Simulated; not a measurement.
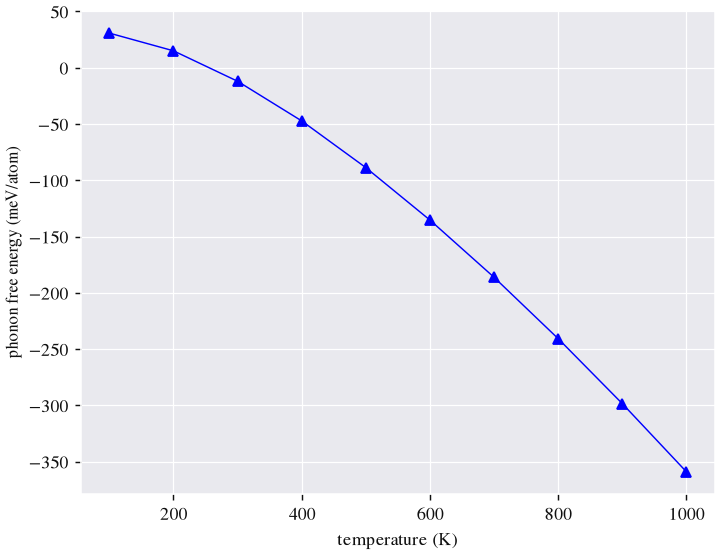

The plot gives the computed phonon free energy against temperature.

Computed with an electronic-structure code: plane-wave density functional theory, PAW datasets, Gaussian smearing 0.15 eV: harmonic lattice thermodynamics at fixed volume from displacements in the supercell given; kB is Boltzmann's constant. Level: PBEsol, no spin polarisation.

> For which of these solids was it computed?
A. CaPb₃, Pm-3m (No. 221), 28.8 Å³/atom
B. YS, Pm-3m (No. 221), 18.9 Å³/atom
C. ZrB, Fm-3m (No. 225), 14.4 Å³/atom

B, YS: phonon free energy from −359 meV/atom to 31 meV/atom. The others give: CaPb₃, phonon free energy from −596 meV/atom to 1 meV/atom; ZrB, phonon free energy from −229 meV/atom to 59 meV/atom.

For CaPb₃, limits of the calculation: a metal or a gap under 0.1 eV, low and unstable modes depend on mesh and smearing.

For YS, limits of the calculation: a metal or a gap under 0.1 eV, low and unstable modes depend on mesh and smearing.

For ZrB, limits of the calculation: a metal or a gap under 0.1 eV, low and unstable modes depend on mesh and smearing.

Timing: 3 timed runs behind this (PBEsol phonon) needed 26 s to 5.8 min of wall time each, on 4 threads of Arm Neoverse V1 or Arm Neoverse V2. Launch command: `dft run input.yaml --threads 4 --pin off --max-ram 8192MiB --backend cpu --events-out ev --progress --plain --runs-dir out`. The hosts were shared, so the times are rough. The program was a development build.
